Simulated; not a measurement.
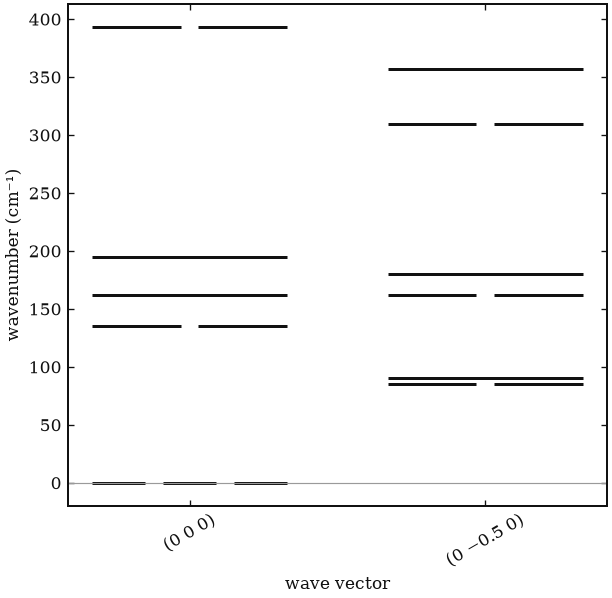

The picture above shows the phonon frequencies at several wave vectors (in fractions of the reciprocal vectors of the given cell) for BaSi₂, space group P-3m1 (No. 164) (cell built by us, not taken from a database). Imaginary frequencies are drawn as negative.

The given structure:
```xyz
3
Lattice="4.0789 0.0000 0.0000 -2.0395 3.5325 0.0000 0.0000 0.0000 5.3095" Properties=species:S:1:pos:R:3 pbc="T T T"
Ba    0.0000    0.0000    0.0000
Si    0.0000    2.3550    2.3343
Si    2.0395    1.1775    2.9752
```

How it was computed, with an electronic-structure code: harmonic phonon frequencies at the irreducible points of a q mesh with atoms at rest in the given cell, q in fractions of the reciprocal cell vectors, no long-range term at q = 0, imaginary frequencies are negative, the first points where there are many; plane waves with PAW datasets. Level: PBE, no spin polarisation.

- wave cutoff: 420 eV
- k mesh: 12×12×10
- occupations: Fermi–Dirac
- smearing width: 0.15 eV
- pressure: 0 GPa
- phonon method: linear response
- q mesh: 2×2×1

Is the structure dynamically stable by these modes?

Answer. No frequency is imaginary, so the structure is stable to these displacements at the wave vectors computed.

Where does the highest mode lie?

Answer. The highest mode among the wave vectors computed lies at 393.3 cm⁻¹, at (0 0 0).

Limits of the calculation: bands taken in; metal sensitive to the k mesh.

Timing: the PBE phonon run behind this needed 4.6 min (wall time) on one thread of Arm Neoverse V2, with a peak memory of 1.3 GiB. Command: `dft run input.yaml --threads 1 --pin off --max-ram 2048MiB --backend cpu --events-out ev --progress --plain --runs-dir out`. The host was shared with other jobs. The program was a development build.
